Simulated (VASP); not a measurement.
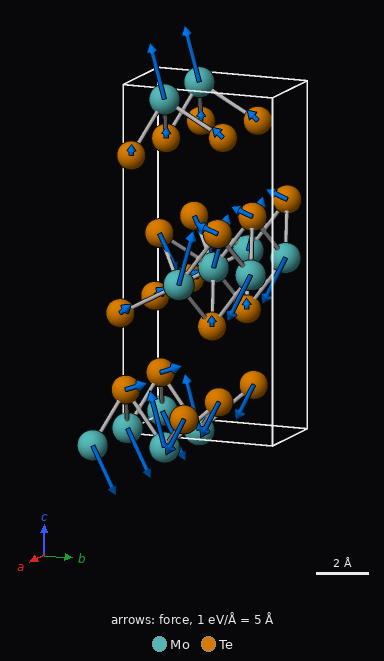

Starting geometry of a crystal of Te2Mo (a generated structure, set up in Pmn2_1) with the computed forces as blue arrows. Style: ball-and-stick. Shown: the cell of the calculation, repeated 2 × 1 × 1 with one cell outlined, slightly off an axis.

The run lets cell and atoms move.

These are results of VASP 6.6.1, Kohn-Sham DFT of a periodic cell, PBEsol, VASP PAW PBE potentials, recommended, not measurements.

Input file:
```
PREC = Accurate ; ENCUT = 600
EDIFF = 1E-6 ; ISMEAR = 0
SIGMA = 0.03 ; LREAL = F
LASPH = T ; NELM = 80
ALGO = Normal ; ISIF = 3
LWAVE = F ; LCHARG = F
GGA = PS ; IBRION = 2
NSW = 90 ; EDIFFG = -0.01
KPAR = 4
```

Launched with:
```bash
cat potpaw_PBE.64/Mo_sv/POTCAR potpaw_PBE.64/Te/POTCAR > POTCAR
mpirun -np 4 vasp_std > vasp.out
```

**What follows when this structure is relaxed?**

It isn't relaxed: the largest force vector, on Mo atoms, is 0.47 eV/Å. The final displacements follow the starting forces only in part (cosine between the two patterns 0.51). The largest moves relative to the cell, 0.063 Å, are those of Te atoms. Largest moves by element: Te 0.063 Å, Mo 0.026 Å. The drawn cell changes as follows: a 3.465 → 3.457 Å (−0.2 %), b 6.307 → 6.339 Å (+0.5 %), c 13.843 → 13.495 Å (−2.5 %); the volume changes by −2.2 %. Near-neighbour distances that change, for instance: Mo–Te 2.821 → 2.773 Å, Mo–Te 2.714 → 2.685 Å, Mo–Te 2.675 → 2.695 Å, Mo–Te 2.794 → 2.777 Å. Among the angles between lasting bonds that change: Mo–Te–Mo 102.2° → 104.2°. The space group stays Pmn2_1 (No. 31). Over 35 geometry steps the energy falls by 5.0 meV per atom. The largest force component goes from 0.45 to 0.0091 eV/Å. The pressure goes from −0.89 to 0.00 GPa.

Limits of the set-up: without a dispersion correction the spacing of layers or molecules that only dispersion holds together is unreliable.

The PBEsol cell relaxation behind this (12 atoms in its input) took 58 min (wall time) on 4 MPI ranks of Intel Xeon Platinum 8488C (Sapphire Rapids). The host was shared, so the time is rough.
